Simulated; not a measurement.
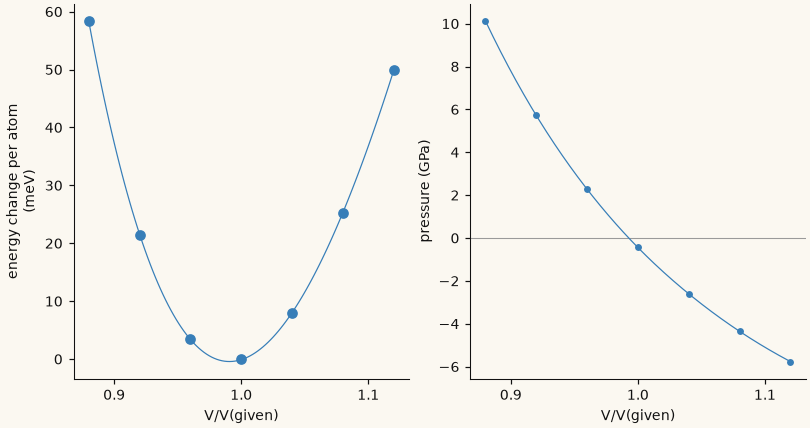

Plotted: energy change per atom and pressure against V/V(given) for Ge, space group Im-3m (No. 229).

The given structure:
```
Ge
1.0
    -1.69079    1.69079    1.69079
     1.69079   -1.69079    1.69079
     1.69079    1.69079   -1.69079
Ge
1
Direct
  0.00000 0.00000 0.00000
```

Computed with an electronic-structure code: plane-wave DFT, scalar-relativistic PAW made under PBE with cores redone for the functional, no dispersion; the given relaxed cell is scaled uniformly, energy at zero smearing counts from the unscaled cell, pressure at the given Fermi-Dirac smearing is positive in compression. Level: PBE, no spin polarisation.

```csv
setting,value
wave cutoff,420 eV
smearing width,0.1 eV
k mesh,15×15×15
```

V(given) is 19.33 Å³/atom.

Question: Give the fitted equation-of-state parameters.

Answer: A third-order Birch–Murnaghan fit gives V0 = 19.15 Å³/atom, B0 = 62.6 GPa and B′ = 4.8.

Question: How does the pressure vary with V/V(given)?

Answer: It falls from 10.13 GPa at V/V(given) 0.88 to −5.76 GPa at 1.12, and changes sign near 0.99.

The computed values:

```csv
V/V(given),energy change per atom (meV),pressure (GPa)
0.88,58.41,10.13
0.92,21.48,5.72
0.96,3.44,2.28
1.00,0.00,-0.44
1.04,7.99,-2.60
1.08,25.19,-4.35
1.12,49.88,-5.76
```

Timing: 7 timed runs behind this (PBE equation of state) took 2.1 to 4.2 s of wall time each (median 2.8 s), on one thread of Intel Xeon Platinum 8259CL (Skylake/Cascade Lake). Launch command: `dft run input.yaml --threads 1 --pin off --max-ram 3584MiB --backend cpu --events-out ev --progress --plain --runs-dir out`. The hosts were shared, so the times are rough. The program was a development build.
